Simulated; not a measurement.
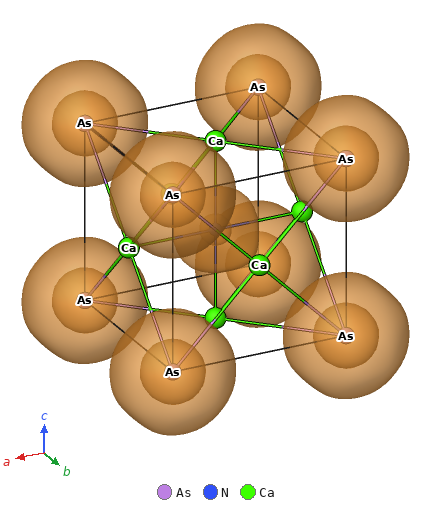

*Ca3AsN. Isosurface of the ELF at 0.65 (orange), seen at an oblique angle. Core shells and regions of very low density are left out. Sticks mark near contacts.*

Space group Pm-3m; a generated structure, not necessarily the stable one; changed on purpose from its base cell (volume × 1.046 of the coarse rest volume); computed pressure about −2 GPa in this cell.

These are results of DFT PBE, scalar-relativistic, plane waves, PAW, not measurements.

Core electrons are frozen (PAW), and the valence fields are smoothed inside the atomic spheres.

**Where are the electrons localised?**

At this value the surface marks out one region wrapped around As (its valence shell) and one region wrapped around N (its valence shell), counted in one cell of 5 atoms. Any copies at cell faces, edges or corners count once. Profiles from the grid: Ca–N (2.42 Å): the ELF peaks at about 0.80 in the valence shell of N, 0.7 Å from its nucleus, and is about 0.15 at the midpoint: an ionic contact with no shared pair. Ca–As (3.42 Å): the ELF peaks at about 0.75 in the valence shell of As, 1.3 Å from its nucleus, and drops to about 0.05 between the two atoms.

**Metal or insulator at this level of theory?**

It is gapped, with a Kohn–Sham gap of 0.79 eV on the k-point mesh (the band edges may lie off the mesh, which would make the gap smaller).

The PBE single point behind this (5 atoms in its input) took 11 s (wall time) on one thread (processor not recorded). Command: `dft run input.yaml --threads 1 --pin off --max-ram 1228MiB --backend cpu --events-out ev --progress --plain --runs-dir out`. The program was a development build.
